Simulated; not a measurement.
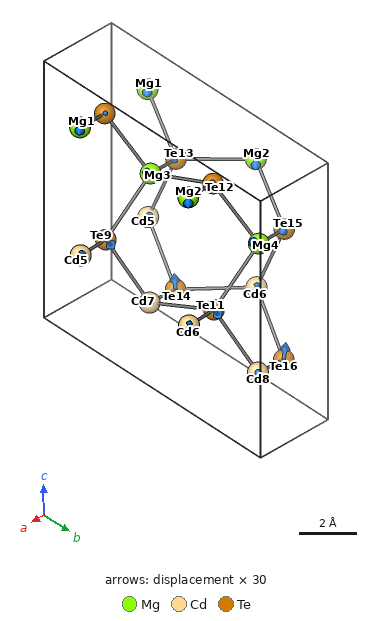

A relaxation of solid MgCdTe$_{2}$ (a generated structure, set up in P1) (coarse preliminary run). The starting structure is drawn; blue arrows show the displacements (the part carried along by the change of the cell is left out), 30 times their true length.

A ball-and-stick model of the cell of the calculation, seen slightly off an axis.

Case: elements placed on the wurtzite lattice at random, relaxed further on a centred mesh.

All numbers below come from an electronic-structure code, DFT PBE, scalar-relativistic, plane waves, PAW. Settings: plane-wave cutoff 420 eV; k-point mesh 3 × 2 × 2; occupations gaussian; smearing width 0.1 eV; no spin polarisation; cell and atoms relaxed; force threshold 0.04 eV/Å; at most 25 steps.

Describe the change and its energy.

Answer. The largest move relative to the cell is that of a Te atom, 0.026 Å roughly along [−3 −1 2]. Largest moves by element: Te 0.026 Å, Mg 0.025 Å, Cd 0.012 Å. The drawn cell changes as follows: a 7.609 → 7.569 Å (−0.5 %), b 9.256 → 9.316 Å (+0.7 %), c 9.231 → 9.297 Å (+0.7 %), α 119.5° → 120.0°; the volume changes by +0.4 %. Near-neighbour distances that change, for instance: Cd–Te 2.854 → 2.862 Å, Mg–Te 2.822 → 2.828 Å. The space group stays P2_1 (No. 4). Over 1 accepted move (2 points after the start) the energy falls by 0.4 meV per atom. Largest force component: 0.021 eV/Å at the start, 0.021 eV/Å at the end. The pressure goes from 0.08 to −0.04 GPa. The SCF was repeated once at an unchanged geometry on a basis and grid sized afresh for the cell, which shifted the energy by less than 0.05 meV per atom at most.

Timing: the PBE cell relaxation behind this (16 atoms in its input) took 67 s on 4 threads of Arm Neoverse V2, with a peak memory of 2 GiB. Launch command: `dft run input.yaml --threads 4 --pin off --max-ram 9216MiB --backend cpu --events-out ev --progress --plain --runs-dir out`. The host was shared, and the program was a development build.
